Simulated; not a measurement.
**Run report: Si$_{128}$C$_{127}$ (charge +1), geometry relaxation (part 6 of 6)**

Si$_{128}$C$_{127}$ (defect cell, 255 atoms in the cell, total charge +1); DFT, PBEsol, PAW, plane waves; cutoff 420 eV, 1×1×1 k-mesh, Fermi–Dirac smearing of 0.01 eV.

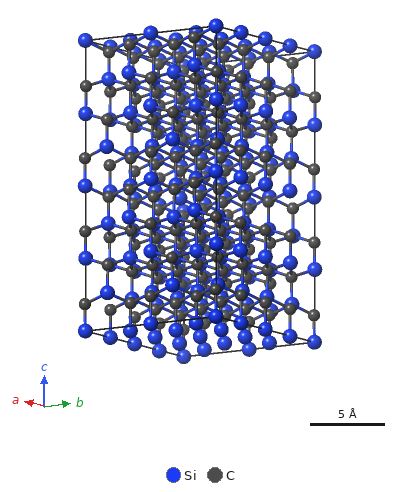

The structure as given in the input (ball-and-stick view of the cell of the calculation, seen at an oblique angle).

**Log, continued**
```
    - { symbol: C, position: [0.2493607353716586, 0.6664742472012498, 0.2188648731242313] }
    - { symbol: C, position: [0.250382891671899, 0.6670624474459869, 0.7189146668815231] }
    - { symbol: C, position: [0.12402822070432626, 0.9162362642672386, 0.21876946799774993] }
    - { symbol: C, position: [0.1254468453137012, 0.9172845958457544, 0.7187627079928234] }
    - { symbol: C, position: [0.7488034290373001, 0.16665151822675078, 0.21928766622385737] }
    - { symbol: C, position: [0.7506816872688503, 0.16710127642035333, 0.7193475470047391] }
    - { symbol: C, position: [0.6243891652841498, 0.41643410231167394, 0.21910144593632494] }
    - { symbol: C, position: [0.6257186014664293, 0.4173525553798722, 0.7197690732571522] }
    - { symbol: C, position: [0.4993906772971898, 0.6658620713773908, 0.2192982792561975] }
    - { symbol: C, position: [0.5004129338103053, 0.6674133105584975, 0.7193971390058568] }
    - { symbol: C, position: [0.3743327278790864, 0.9160993621564568, 0.21894402779511773] }
    - { symbol: C, position: [0.37538315749191414, 0.9170320920585124, 0.7188184353191366] }
    - { symbol: C, position: [0.8743579255005742, 0.4165258064974169, 0.2189297857877509] }
    - { symbol: C, position: [0.8754596666247221, 0.4172105448151101, 0.7191002059363958] }
    - { symbol: C, position: [0.749441028057757, 0.6664814938124846, 0.21896974270781783] }
    - { symbol: C, position: [0.7503709225571265, 0.6672414233035151, 0.7191674547099454] }
    - { symbol: C, position: [0.6243328670647982, 0.9162199026480216, 0.21898498615756823] }
    - { symbol: C, position: [0.6253603080789688, 0.9172422685778471, 0.7190571692874321] }
    - { symbol: C, position: [0.8740982464269812, 0.916650464613748, 0.2190321227223619] }
    - { symbol: C, position: [0.8753496643077597, 0.9172264871562503, 0.7189487394892877] }
    - { symbol: C, position: [0.12525839799594257, 0.0831625919983652, 0.468628103686604] }
    - { symbol: C, position: [0.12485270406907199, 0.08344363017259099, 0.9688130155475518] }
    - { symbol: C, position: [0.0001970372615186241, 0.33394832553199383, 0.4687344405701784] }
    - { symbol: C, position: [0.9998286310309515, 0.3334632427006263, 0.9688556378437253] }
    - { symbol: C, position: [0.375782169759894, 0.08326843898470605, 0.4677680198594408] }
    - { symbol: C, position: [0.3748378351885631, 0.08340463608868932, 0.9688814708037431] }
    - { symbol: C, position: [0.25063840604165055, 0.33425964515842904, 0.4677298273240529] }
    - { symbol: C, position: [0.24982321186184078, 0.3334484738014068, 0.9688619101573719] }
    - { symbol: C, position: [0.12599244344260055, 0.5835044646655597, 0.46883242562985644] }
    - { symbol: C, position: [0.12487603341963792, 0.583465941521147, 0.9688833398615129] }
    - { symbol: C, position: [0.00032386437336733655, 0.8338801439596861, 0.4688528851090656] }
    - { symbol: C, position: [-0.00013084741758608335, 0.8334767643760563, 0.968933186376411] }
    - { symbol: C, position: [0.6225751048835833, 0.08880556905079748, 0.46927202379941896] }
    - { symbol: C, position: [0.6248275526894966, 0.08341918985205343, 0.9690357809420996] }
    - { symbol: C, position: [0.49982665549314026, 0.33343128826752894, 0.9689775557673758] }
    - { symbol: C, position: [0.37802020787180957, 0.5786392423061594, 0.4692171752201808] }
    - { symbol: C, position: [0.374852249743246, 0.5834444013006238, 0.9689759186400632] }
    - { symbol: C, position: [0.25121031245033, 0.832089588167695, 0.46877088983935733] }
    - { symbol: C, position: [0.24987351603936878, 0.833427330043941, 0.9688326764567392] }
    - { symbol: C, position: [0.8747537832226505, 0.08419319214432629, 0.46891270489258535] }
    - { symbol: C, position: [0.8748345452220769, 0.08345211619170431, 0.9689822317619688] }
    - { symbol: C, position: [0.7502493047200223, 0.33558905531454286, 0.4688374358457154] }
    - { symbol: C, position: [0.7498365463384404, 0.33345818948446965, 0.9690118182190017] }
    - { symbol: C, position: [0.6267074220293503, 0.5833491907474884, 0.4688731492745489] }
    - { symbol: C, position: [0.6248590913726729, 0.5834537209810837, 0.9690518331034915] }
    - { symbol: C, position: [0.5004860281083635, 0.8336876616591763, 0.46894859883696166] }
    - { symbol: C, position: [0.4998589899169864, 0.8334307335089727, 0.9689940334588543] }
    - { symbol: C, position: [0.8757816417433318, 0.5846743266146291, 0.46894764842189995] }
    - { symbol: C, position: [0.8748967648892677, 0.5835066745502295, 0.9690583728400738] }
    - { symbol: C, position: [0.7494240839570977, 0.8352313582023457, 0.4690428004180733] }
    - { symbol: C, position: [0.7498574993961679, 0.8334631559875266, 0.969117962155039] }
--- Löwdin populations: 255 sites ---
  site symbol       q [e]    m [muB]
     0     Si      2.9432     0.0001
     1     Si      2.9442     0.0000
     2     Si      2.9423     0.0002
     3     Si      2.9458    -0.0000
     4     Si      2.9422     0.0001
     5     Si      2.9457    -0.0000
     6     Si      2.9436     0.0001
     7     Si      2.9438     0.0000
     8     Si      2.9436     0.0006
     9     Si      2.9442     0.0001
    10     Si      2.9382     0.0142
    11     Si      2.9444     0.0001
    12     Si      2.9434     0.0006
    13     Si      2.9442     0.0000
    14     Si      2.9433     0.0001
    15     Si      2.9443     0.0000
    16     Si      2.9445     0.0001
    17     Si      2.9436     0.0004
    18     Si      2.9455     0.0067
    19     Si      2.9427     0.0000
    20     Si      2.9457     0.0063
    21     Si      2.9425     0.0000
    22     Si      2.9446     0.0001
    23     Si      2.9434     0.0005
    24     Si      2.9439     0.0006
    25     Si      2.9436     0.0006
    26     Si      2.9432     0.0005
    27     Si      2.9424     0.0001
    28     Si      2.9441     0.0006
    29     Si      2.9434     0.0006
    30     Si      2.9437     0.0001
    31     Si      2.9440     0.0000
    32     Si      2.9567     0.0002
    33     Si      2.9580     0.0001
    34     Si      2.9557     0.0022
    35     Si      2.9631    -0.0007
    36     Si      2.9569    -0.0000
    37     Si      2.9577     0.0001
    38     Si      2.9571     0.0000
    39     Si      2.9582     0.0001
    40     Si      2.9564     0.0003
    41     Si      2.9541     0.0000
    42     Si      2.9564     0.0003
    43     Si      2.9540    -0.0001
    44     Si      2.9570    -0.0000
    45     Si      2.9577     0.0003
    46     Si      2.9567     0.0001
    47     Si      2.9584     0.0003
    48     Si      2.9576     0.0006
    49     Si      2.9534     0.0084
    50     Si      2.9563     0.0004
    51     Si      2.9495     0.0038
    52     Si      2.9577     0.0005
    53     Si      2.9532     0.0090
    54     Si      2.9571    -0.0000
    55     Si      2.9575     0.0002
    56     Si      2.9570    -0.0000
    57     Si      2.9579     0.0003
    58     Si      2.9570    -0.0000
    59     Si      2.9578     0.0003
    60     Si      2.9570     0.0001
    61     Si      2.9574     0.0004
    62     Si      2.9572     0.0000
    63     Si      2.9577     0.0002
    64     Si      2.9561     0.0004
    65     Si      2.9580     0.0000
    66     Si      2.9576     0.0000
    67     Si      2.9578     0.0003
    68     Si      2.9501     0.0030
    69     Si      2.9576     0.0000
    70     Si      2.9503     0.0031
    71     Si      2.9576     0.0000
    72     Si      2.9572    -0.0001
    73     Si      2.9575     0.0000
    74     Si      2.9573     0.0000
    75     Si      2.9575     0.0000
    76     Si      2.9568     0.0024
    77     Si      2.9572     0.0000
    78     Si      3.2311     0.2788
    79     Si      2.9571    -0.0000
    80     Si      2.9566     0.0023
    81     Si      2.9571     0.0000
    82     Si      2.9575    -0.0001
    83     Si      2.9578     0.0002
    84     Si      2.9573     0.0002
    85     Si      2.9572    -0.0000
    86     Si      2.9512     0.0005
    87     Si      2.9570     0.0000
    88     Si      2.9513     0.0005
    89     Si      2.9569     0.0000
    90     Si      2.9575     0.0002
    91     Si      2.9572     0.0000
    92     Si      2.9573     0.0000
    93     Si      2.9571     0.0000
    94     Si      2.9592     0.0000
    95     Si      2.9572     0.0003
    96     Si      2.9434     0.0000
    97     Si      2.9437     0.0000
    98     Si      2.9465     0.0051
    99     Si      2.9436     0.0004
   100     Si      2.9465     0.0056
   101     Si      2.9435     0.0004
   102     Si      2.9443    -0.0001
   103     Si      2.9436     0.0000
   104     Si      2.9433     0.0009
   105     Si      2.9436     0.0000
   106     Si      3.1413     0.0517
   107     Si      2.9438     0.0000
   108     Si      2.9430     0.0007
   109     Si      2.9435     0.0000
   110     Si      2.9454     0.0009
   111     Si      2.9436     0.0000
   112     Si      2.9485     0.0014
   113     Si      2.9437     0.0002
   114     Si      3.1727     0.1391
   115     Si      2.9434     0.0001
   116     Si      3.1752     0.1518
   117     Si      2.9433     0.0001
   118     Si      2.9488     0.0005
   119     Si      2.9438     0.0001
   120     Si      2.9434     0.0070
   121     Si      2.9438     0.0001
   122     Si      2.9397     0.0028
   123     Si      2.9435     0.0000
   124     Si      2.9432     0.0063
   125     Si      2.9437     0.0001
   126     Si      2.9451    -0.0002
   127     Si      2.9436     0.0000
   128      C      4.9614     0.0000
   129      C      4.9612     0.0001
   130      C      4.9620     0.0008
   131      C      4.9602     0.0001
   132      C      4.9620     0.0008
   133      C      4.9604    -0.0001
   134      C      4.9613     0.0001
   135      C      4.9610    -0.0000
   136      C      4.9616    -0.0000
   137      C      4.9632     0.0010
   138      C      4.9617     0.0002
   139      C      4.9353     0.0041
   140      C      4.9617    -0.0000
   141      C      4.9632     0.0008
   142      C      4.9614     0.0000
   143      C      4.9608     0.0003
   144      C      4.9610     0.0003
   145      C      4.9615    -0.0003
   146      C      4.9616     0.0002
   147      C      4.9517     0.0218
   148      C      4.9616     0.0002
   149      C      4.9520     0.0227
   150      C      4.9607     0.0003
   151      C      4.9616    -0.0001
   152      C      4.9608     0.0003
   153      C      4.9620     0.0005
   154      C      4.9613    -0.0000
   155      C      4.9636     0.0012
   156      C      4.9609     0.0004
   157      C      4.9629     0.0006
   158      C      4.9613     0.0000
   159      C      4.9610     0.0001
   160      C      4.9612     0.0005
   161      C      4.9611     0.0000
   162      C      4.9626    -0.0003
   163      C      4.9600    -0.0000
   164      C      4.9622    -0.0004
   165      C      4.9600    -0.0000
   166      C      4.9612     0.0000
   167      C      4.9613     0.0000
   168      C      4.9629     0.0012
   169      C      4.9611    -0.0000
   170      C      4.9495     0.0363
   171      C      4.9618     0.0001
   172      C      4.9632     0.0011
   173      C      4.9612    -0.0000
   174      C      4.9617    -0.0001
   175      C      4.9611     0.0000
   176      C      4.9602     0.0001
   177      C      4.9614     0.0007
   178      C      4.9375     0.0069
   179      C      4.9613    -0.0000
   180      C      4.9374     0.0068
   181      C      4.9614    -0.0000
   182      C      4.9608     0.0002
   183      C      4.9616     0.0006
   184      C      4.9607    -0.0002
   185      C      4.9615     0.0007
   186      C      4.9627     0.0013
   187      C      4.9621     0.0001
   188      C      4.9604    -0.0002
   189      C      4.9616     0.0008
   190      C      4.9608     0.0000
   191      C      4.9613     0.0000
   192      C      4.9726    -0.0000
   193      C      4.9715     0.0001
   194      C      4.9755     0.0119
   195      C      4.9647    -0.0007
   196      C      4.9723     0.0001
   197      C      4.9722     0.0000
   198      C      4.9723     0.0000
   199      C      4.9719    -0.0000
   200      C      4.9741     0.0002
   201      C      4.9712     0.0002
   202      C      4.9741     0.0002
   203      C      4.9711     0.0001
   204      C      4.9727     0.0000
   205      C      4.9718     0.0002
   206      C      4.9727    -0.0001
   207      C      4.9714     0.0001
   208      C      4.9690     0.0050
   209      C      4.9718     0.0071
   210      C      4.9727     0.0000
   211      C      4.9744    -0.0005
   212      C      4.9687     0.0050
   213      C      4.9723     0.0073
   214      C      4.9717     0.0000
   215      C      4.9721     0.0002
   216      C      4.9727    -0.0000
   217      C      4.9724     0.0001
   218      C      4.9727    -0.0000
   219      C      4.9723     0.0001
   220      C      4.9726     0.0001
   221      C      4.9719     0.0001
   222      C      4.9718    -0.0000
   223      C      4.9719     0.0002
   224      C      4.9712     0.0002
   225      C      4.9721     0.0000
   226      C      4.9655     0.0060
   227      C      4.9719     0.0002
   228      C      4.9533     0.0108
   229      C      4.9722    -0.0000
   230      C      4.9518     0.0110
   231      C      4.9722    -0.0000
   232      C      4.9710     0.0005
   233      C      4.9722    -0.0000
   234      C      4.9718    -0.0001
   235      C      4.9722     0.0000
   236      C      4.9429     0.0019
   237      C      4.9723     0.0000
   238      C      4.9722    -0.0000
   239      C      4.9426     0.0016
   240      C      4.9723     0.0000
   241      C      4.9628     0.0023
   242      C      4.9720     0.0002
   243      C      4.9715     0.0000
   244      C      4.9722    -0.0000
   245      C      4.9524     0.0147
   246      C      4.9722     0.0000
   247      C      4.9536     0.0148
   248      C      4.9722     0.0000
   249      C      4.9717    -0.0001
   250      C      4.9722    -0.0000
   251      C      4.9714    -0.0003
   252      C      4.9723    -0.0000
   253      C      4.9641     0.0048
   254      C      4.9720     0.0003
  spilling = 0.009749 (of n_electrons = 1019.000000)
```

**Key numbers**

```tsv
quantity	value
outcome	converged
electrons treated	1019
free energy	−110954.4487 eV
Fermi energy	10.872 eV
net moment of the cell	1.00 μB
largest force (length of the vector) at the end	0.015 eV/Å
hardware	1 × NVIDIA GB300 Max-Q, 32 threads of Arm Neoverse-V2, 180 GiB of memory available, shared host
wall time	91 s (CPU time 3.8 min)
peak memory	3.1 GiB
```

The k-point mesh may be coarse for a cell of this size, so the results may not be converged.
